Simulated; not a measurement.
## Electronic structure of CdO in real space

The calculation's input:

```
crystal:
  lattice:
    - [0.0, 2.5775571142, 2.535717771]
    - [2.5775571142, 0.0, 2.535717771]
    - [2.5775571142, 2.5775571142, 0.0]
  atoms:
    - { symbol: Cd, position: [0.0, 0.0, 0.0] }
    - { symbol: O, position: [0.25, 0.25, 0.25] }
kpoints:
  mp_grid: { grid: [8, 8, 8] }
  band_path:
    path:
      - [0.0, 0.0, 0.0]
      - [-0.5, -0.5, 0.0]
      - [-0.375, -0.375, 0.25]
      - [-0.375, 0.0, 0.375]
      - [0.0, 0.0, 0.5]
      - [-0.5, -0.25, 0.25]
    npoints: 1
hamiltonian:
  xc: pbe
scf:
  occupations: { method: fermi_dirac, width: 0.02 }
  n_extra_bands: 4
output:
  forces: true
  stress: true
  eigenvalues: true
  write_density: true
  write_potential: true
  elf: true
  volumetric_format: npy
```

Run with:

```sh
dft run input.yaml --threads 4 --pin off --max-ram 3686MiB --backend cpu --events-out ev --progress --plain --runs-dir out
```

Below, planes, directions and counts refer to the conventional cell (a = 3.65 Å, b = 3.65 Å, c = 5.07 Å, α = 90.00°, β = 90.00°, γ = 90.00°).

Space group I-4m2; started from the zincblende prototype, which need not be the ambient phase; changed on purpose from its base cell (biaxial xy strain +1.7%).

Level of theory: DFT, PBE, plane waves, PAW.

In a PAW calculation such maps are meaningful between the atoms, not at the nuclei.

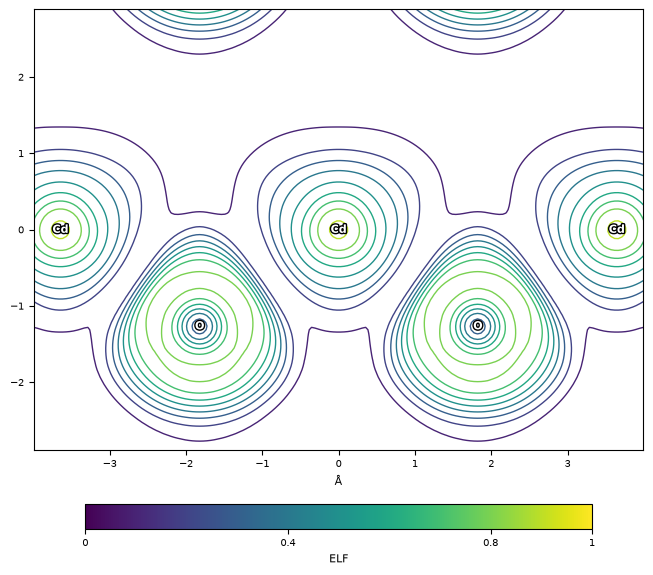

Figure 1. Electron localisation function on the (010) plane of the conventional cell.

**Interpret the plot.**

The plane passes through Cd and O nuclei.
Cd–O (2.22 Å): the ELF peaks at about 0.85 in the valence shell of O, 0.6 Å from its nucleus, and drops to about 0.10 between the two atoms; no localised pair shows between them.
The features right at Cd lie inside the PAW spheres, where the map follows smoothed inner orbitals and isn't to be read closely.

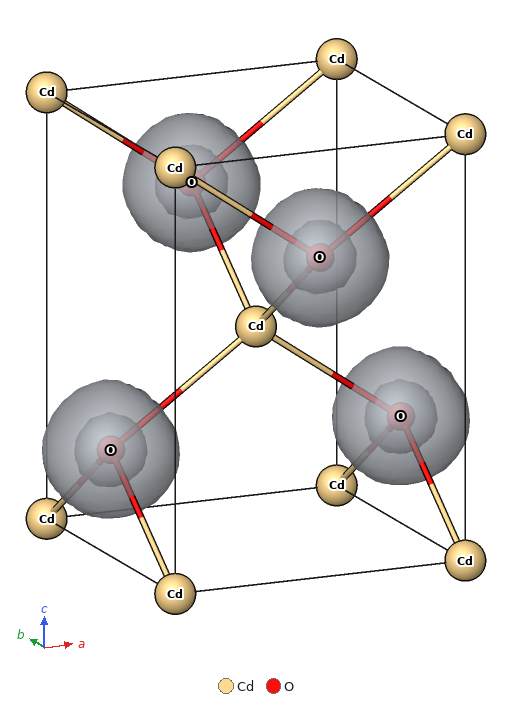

Figure 2. Isosurface of the ELF at 0.75 (grey), seen slightly off an axis. Only the valence region is drawn (cores and ρ < 0.01 e/Å³ removed). Sticks mark near contacts.

**What do the ELF domains correspond to?**

The surface consists of two regions wrapped around O (the valence shell of each), counted in one cell of 4 atoms. Regions shared between cells count once.

The PBE single point behind this (2 atoms in its input) took 1.4 s of wall time on 4 threads (processor not recorded). The program was a development build.
